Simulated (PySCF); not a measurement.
## Charges calculation of FeO (part 2 of 2)

FeO (Pm-3m, 2 atoms in the cell); Kohn-Sham DFT of a periodic cell in Gaussian orbitals, PBEsol, DZVP-MOLOPT-SR/GTH-PBE, spin-polarised (PySCF 2.14.0); 2×2×2 k-mesh, fermi-dirac of 0.05 eV, collinear spins. The structure was built on a prototype by a generator; it need not be a known phase. It belongs to a series of runs on one base structure; here: functional = PBEsol.

Geometry of the input (Å; fractional positions):
```
2.6125  0.0000  0.0000
0.0000  2.6125  0.0000
0.0000  0.0000  2.6125
Fe 0.0000  0.0000  0.0000
O  0.5000  0.5000  0.5000
```

## Log, continued
```
******** PBC SCF flags ********
N kpts (BZ) = 8
N kpts (IBZ) = 4
Exchange divergence treatment (exxdiv) = ewald
    madelung (= occupied orbital energy shift) = 0.2873589705121098
    Total energy shift due to Ewald probe charge = -1/2 * Nelec*madelung = -3.16094867563
DF object = <pyscf.pbc.df.fft.FFTDF object>
number of electrons per unit cell  alpha = 104 beta = 72
XC functionals = pbesol
small_rho_cutoff = 0
Uniform grid, mesh = [41 41 41]
Set gradient conv threshold to 0.000316228
nelec by numeric integration = [13.  9.]
    Total E(T) = -139.330375659091  Free energy = -139.331712882265  E0 = -139.331044270678
init E= -139.330375659091
    sigma = 0.00183747  Optimized mu = 0.590752910851  entropy = 0.075167631849
nelec by numeric integration = [12.993213  9.006787]
    Total E(T) = -139.334465793501  Free energy = -139.334603911769  E0 = -139.334534852635
cycle= 1 E= -139.334465793501  delta_E= -0.00409  |g|= 0.079  |ddm|= 1.23
    sigma = 0.00183747  Optimized mu = 0.591183486256  entropy = 0.101322786056
nelec by numeric integration = [12.990128  9.009872]
    Total E(T) = -139.334615613549  Free energy = -139.334801791128  E0 = -139.334708702339
cycle= 2 E= -139.334615613549  delta_E= -0.00015  |g|= 0.0332  |ddm|= 0.0258
    sigma = 0.00183747  Optimized mu = 0.591631990967  entropy = 0.11208172693
nelec by numeric integration = [12.988776  9.011224]
    Total E(T) = -139.334629148995  Free energy = -139.334835095805  E0 = -139.3347321224
cycle= 3 E= -139.334629148995  delta_E= -1.35e-05  |g|= 0.0186  |ddm|= 0.0104
    sigma = 0.00183747  Optimized mu = 0.591987216864  entropy = 0.11597619873
nelec by numeric integration = [12.988273  9.011727]
    Total E(T) = -139.334631348498  Free energy = -139.334844451284  E0 = -139.334737899891
cycle= 4 E= -139.334631348498  delta_E= -2.2e-06  |g|= 0.0125  |ddm|= 0.00496
    sigma = 0.00183747  Optimized mu = 0.592246508683  entropy = 0.117421175538
nelec by numeric integration = [12.988082  9.011918]
    Total E(T) = -139.334632630604  Free energy = -139.334848388491  E0 = -139.334740509547
cycle= 5 E= -139.334632630604  delta_E= -1.28e-06  |g|= 0.00901  |ddm|= 0.00298
    sigma = 0.00183747  Optimized mu = 0.592431252707  entropy = 0.117990710252
nelec by numeric integration = [12.988004  9.011996]
    Total E(T) = -139.334633529383  Free energy = -139.334850333773  E0 = -139.334741931578
cycle= 6 E= -139.334633529383  delta_E= -8.99e-07  |g|= 0.00672  |ddm|= 0.00201
    sigma = 0.00183747  Optimized mu = 0.59256265815  entropy = 0.118211511406
nelec by numeric integration = [12.987972  9.012028]
    Total E(T) = -139.334634172651  Free energy = -139.334851382757  E0 = -139.334742777704
cycle= 7 E= -139.334634172651  delta_E= -6.43e-07  |g|= 0.00516  |ddm|= 0.00144
    sigma = 0.00183747  Optimized mu = 0.592656900608  entropy = 0.118272097838
nelec by numeric integration = [12.987961  9.012039]
    Total E(T) = -139.334634673352  Free energy = -139.334851994784  E0 = -139.334743334068
cycle= 8 E= -139.334634673352  delta_E= -5.01e-07  |g|= 0.00408  |ddm|= 0.00108
    sigma = 0.00183747  Optimized mu = 0.592725388277  entropy = 0.118250293904
nelec by numeric integration = [12.98796  9.01204]
    Total E(T) = -139.334635098101  Free energy = -139.334852379469  E0 = -139.334743738785
cycle= 9 E= -139.334635098101  delta_E= -4.25e-07  |g|= 0.00331  |ddm|= 0.000846
    sigma = 0.00183747  Optimized mu = 0.592775954362  entropy = 0.118183948966
nelec by numeric integration = [12.987966  9.012034]
    Total E(T) = -139.33463547753  Free energy = -139.334852636991  E0 = -139.334744057261
cycle= 10 E= -139.33463547753  delta_E= -3.79e-07  |g|= 0.00274  |ddm|= 0.000688
    sigma = 0.00183747  Optimized mu = 0.59281393672  entropy = 0.118094001807
nelec by numeric integration = [12.987975  9.012025]
    Total E(T) = -139.334635823585  Free energy = -139.33485281777  E0 = -139.334744320677
cycle= 11 E= -139.334635823585  delta_E= -3.46e-07  |g|= 0.0023  |ddm|= 0.000575
    sigma = 0.00183747  Optimized mu = 0.593007688617  entropy = 0.117435761327
nelec by numeric integration = [12.988045  9.011955]
    Total E(T) = -139.334637525784  Free energy = -139.334853310472  E0 = -139.334745418128
cycle= 12 E= -139.334637525784  delta_E= -1.7e-06  |g|= 0.000692  |ddm|= 0.00327
    sigma = 0.00183747  Optimized mu = 0.592914463069  entropy = 0.116581333335
nelec by numeric integration = [12.988152  9.011848]
    Total E(T) = -139.334639095366  Free energy = -139.334853310068  E0 = -139.334746202717
cycle= 13 E= -139.334639095366  delta_E= -1.57e-06  |g|= 0.000876  |ddm|= 0.00148
    sigma = 0.00183747  Optimized mu = 0.592975058939  entropy = 0.116785150574
nelec by numeric integration = [12.988126  9.011874]
    Total E(T) = -139.334638762105  Free energy = -139.334853351316  E0 = -139.33474605671
cycle= 14 E= -139.334638762105  delta_E= 3.33e-07  |g|= 4.77e-05  |ddm|= 0.000719
    sigma = 0.00183747  Optimized mu = 0.592974134591  entropy = 0.11661992074
nelec by numeric integration = [12.988147  9.011853]
    Total E(T) = -139.334639065675  Free energy = -139.334853351281  E0 = -139.334746208478
cycle= 15 E= -139.334639065675  delta_E= -3.04e-07  |g|= 9.56e-05  |ddm|= 0.000118
    sigma = 0.00183747  Optimized mu = 0.592973626639  entropy = 0.11668452391
nelec by numeric integration = [12.988139  9.011861]
    Total E(T) = -139.334638947286  Free energy = -139.334853351598  E0 = -139.334746149442
cycle= 16 E= -139.334638947286  delta_E= 1.18e-07  |g|= 1.34e-05  |ddm|= 5.61e-05
    sigma = 0.00183747  Optimized mu = 0.592973725968  entropy = 0.116670202024
nelec by numeric integration = [12.988141  9.011859]
    Total E(T) = -139.334638973607  Free energy = -139.334853351603  E0 = -139.334746162605
cycle= 17 E= -139.334638973607  delta_E= -2.63e-08  |g|= 1.92e-06  |ddm|= 9.58e-06
    sigma = 0.00183747  Optimized mu = 0.592973654087  entropy = 0.116674470314
```

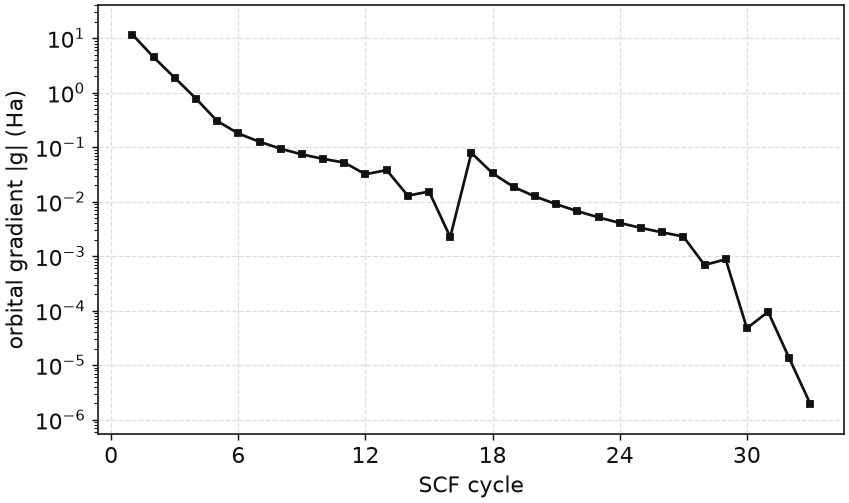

**Figure 1.** Convergence of the self-consistent field: orbital gradient |g| against the SCF cycle. All cycles printed in the log are drawn one after another.

```
nelec by numeric integration = [12.98814  9.01186]
    Total E(T) = -139.334638965763  Free energy = -139.334853351602  E0 = -139.334746158682
Extra cycle  E= -139.334638965763  delta_E= 7.84e-09  |g|= 7.15e-06  |ddm|= 4.49e-06
converged SCF energy = -139.334638965763
levels (eV)
k  0.0000  0.0000  0.0000 u  -75.930 -39.581 -39.581 -39.581 -4.277 10.983 10.983 13.109 13.109 13.109 13.415 13.415 13.415 16.617 32.776 32.776 36.510 36.510 36.510
k  0.0000  0.0000  0.0000 d  -71.303 -35.064 -35.064 -35.064 -3.602 13.696 13.696 14.204 14.204 14.204 17.512 17.512 17.512 17.620 34.287 34.287 38.020 38.020 38.020
k  0.5000  0.0000  0.0000 u  -75.916 -39.735 -39.568 -39.568 -2.866 6.956 11.043 11.043 11.362 13.197 14.172 15.926 15.926 21.960 24.410 34.656 34.656 38.859 46.377
k  0.5000  0.0000  0.0000 d  -71.286 -35.254 -35.048 -35.048 -2.138 7.750 13.277 13.277 14.256 17.433 17.640 18.793 18.793 22.815 25.753 36.042 36.042 40.473 47.140
k  0.5000  0.5000  0.0000 u  -75.902 -39.716 -39.716 -39.556 -2.223 9.665 9.665 11.515 12.441 12.443 12.443 14.112 14.415 21.617 27.233 27.233 33.948 42.266 42.802
k  0.5000  0.5000  0.0000 d  -71.269 -35.230 -35.230 -35.033 -1.443 10.307 10.307 14.120 15.227 16.307 16.575 16.575 17.757 23.470 28.288 28.288 35.569 44.245 44.570
k  0.5000  0.5000  0.5000 u  -75.888 -39.699 -39.699 -39.699 -1.102 8.219 8.219 8.219 14.156 14.156 15.824 15.824 15.824 22.473 22.473 22.473 31.842 38.468 38.468
k  0.5000  0.5000  0.5000 d  -71.253 -35.207 -35.207 -35.207 -0.312 9.743 9.743 9.743 17.814 17.814 19.193 19.193 19.193 23.353 23.353 23.353 33.519 39.939 39.939
Mulliken charges [ 0.69823 -0.69823]
Mulliken moments [3.57531 0.40097]
 ** Mulliken pop alpha/beta on meta-lowdin orthogonal AOs **
 ** Mulliken pop       alpha | beta **
pop of  0 Fe 3s        0.99628 | 0.99577
pop of  0 Fe 4s        0.20197 | 0.22430
pop of  0 Fe 5s        0.00025 | 0.00016
pop of  0 Fe 3px       0.99999 | 0.99981
pop of  0 Fe 3py       0.99999 | 0.99981
pop of  0 Fe 3pz       0.99999 | 0.99981
pop of  0 Fe 4px       0.00986 | 0.00993
pop of  0 Fe 4py       0.00986 | 0.00993
pop of  0 Fe 4pz       0.00986 | 0.00993
pop of  0 Fe 3dxy      0.99529 | 0.15556
pop of  0 Fe 3dyz      0.99529 | 0.15556
pop of  0 Fe 3dz^2     0.98676 | 0.49743
pop of  0 Fe 3dxz      0.99529 | 0.15556
pop of  0 Fe 3dx2-y2    0.98676 | 0.49743
pop of  0 Fe 4dxy      0.00576 | 0.00133
pop of  0 Fe 4dyz      0.00576 | 0.00133
pop of  0 Fe 4dz^2     0.00061 | 0.00122
pop of  0 Fe 4dxz      0.00576 | 0.00133
pop of  0 Fe 4dx2-y2    0.00061 | 0.00122
pop of  0 Fe 4f-3      0.00092 | 0.00100
pop of  0 Fe 4f-2      0.00105 | 0.00116
pop of  0 Fe 4f-1      0.00136 | 0.00146
pop of  0 Fe 4f+0      0.00026 | 0.00031
pop of  0 Fe 4f+1      0.00136 | 0.00146
pop of  0 Fe 4f+2      0.00203 | 0.00214
pop of  0 Fe 4f+3      0.00092 | 0.00100
pop of  1 O 2s        0.94404 | 0.90504
pop of  1 O 3s        0.00200 | 0.00140
pop of  1 O 2px       0.93618 | 0.78626
pop of  1 O 2py       0.93618 | 0.78626
pop of  1 O 2pz       0.93618 | 0.78626
pop of  1 O 3px       0.00646 | 0.00658
pop of  1 O 3py       0.00646 | 0.00658
pop of  1 O 3pz       0.00646 | 0.00658
pop of  1 O 3dxy      0.00003 | 0.00009
pop of  1 O 3dyz      0.00003 | 0.00009
pop of  1 O 3dz^2     0.00010 | 0.00035
pop of  1 O 3dxz      0.00003 | 0.00009
pop of  1 O 3dx2-y2    0.00010 | 0.00035
In total            12.98814 | 9.01186
 ** Mulliken atomic charges   ( Nelec_alpha | Nelec_beta ) **
charge of  0Fe =      1.06021  (     9.21386      5.72593 )
charge of  1O =     -1.06021  (     3.77428      3.28593 )
```

## Key numbers

```csv
quantity,value
outcome,converged
space group (tolerance 0.01 Å),Pm-3m (221)
electrons treated,22
free energy,−3791.4945 eV
total energy,−3791.4887 eV
Fermi energy,16.136 eV
gap on the k-point mesh,none (metallic)
net moment of the cell,3.98 μB
hardware,"4 threads of Arm Neoverse V1, 24 GiB of memory available, shared host"
wall time,2.8 min (CPU time 8.9 min)
peak memory,0.52 GiB
```

Points of doubt noted for this run: coarse mesh. The k-point mesh is coarse for a cell of this size, so the results may not be converged.
